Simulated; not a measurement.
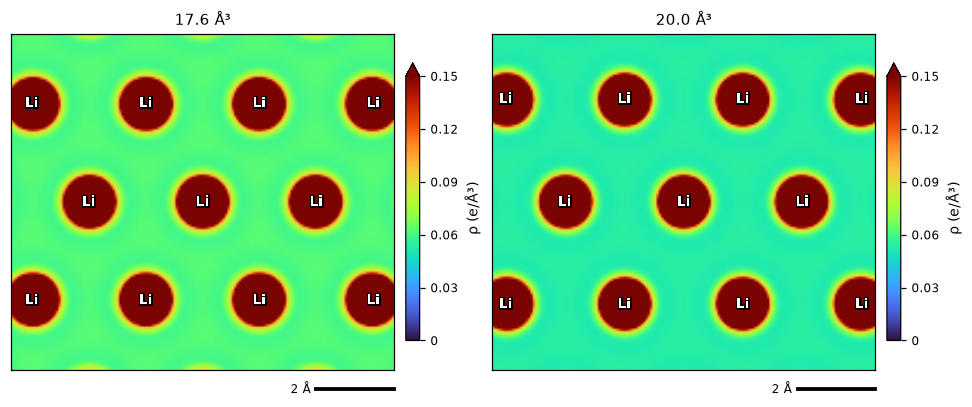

Li. The valence pseudo-density of cells scaled evenly to different volumes (given per atom above each panel), on the (111) plane of each (indices in the axes of the cell below), at one length scale and on one colour scale.

A generated structure, not necessarily the stable one; computed without spin polarisation.

The calculation used DFT, BLYP, plane waves (420 eV) with PAW, scalar-relativistic.

The density is the valence pseudo-density of a PAW calculation; it isn't the true density close to the nuclei.

The largest cell:

```xyz
1
Lattice="0.0000 2.1551 2.1551 2.1551 0.0000 2.1551 2.1551 2.1551 0.0000" Properties=species:S:1:pos:R:3 pbc="T T T"
Li    0.0000    0.0000    0.0000
```

| volume (Å³/atom) | Li–Li contact in the plane (Å) | ρ at its midpoint (e/Å³) | pressure (GPa) | 
| --- | --- | --- | --- |
| 17.62 | 2.921 | 0.062 | 2.2 | 
| 19.22 | 3.007 | ? | ? | 
| 20.02 | 3.048 | 0.054 | 0.0 | 

> Estimate the missing row, and compare with the calculation.

Over the known rows ln ρ falls by 1.09 per Å of Li–Li distance (the line through the two), which gives 0.056 e/Å³ at 3.007 Å; the calculation gives 0.056 e/Å³. For the pressure, a straight line in volume between the neighbouring rows gives 0.7 GPa; the calculation gives 0.6.

Cost: 3 timed runs behind this (BLYP equation of state) needed 0.61 to 1.3 s of wall time each, on 2 threads of Arm Neoverse V1. Launch command: `dft run input.yaml --threads 2 --pin off --max-ram 5120MiB --backend cpu --events-out ev --progress --plain --runs-dir out`. The hosts were shared, so the times are rough. The program was a development build.
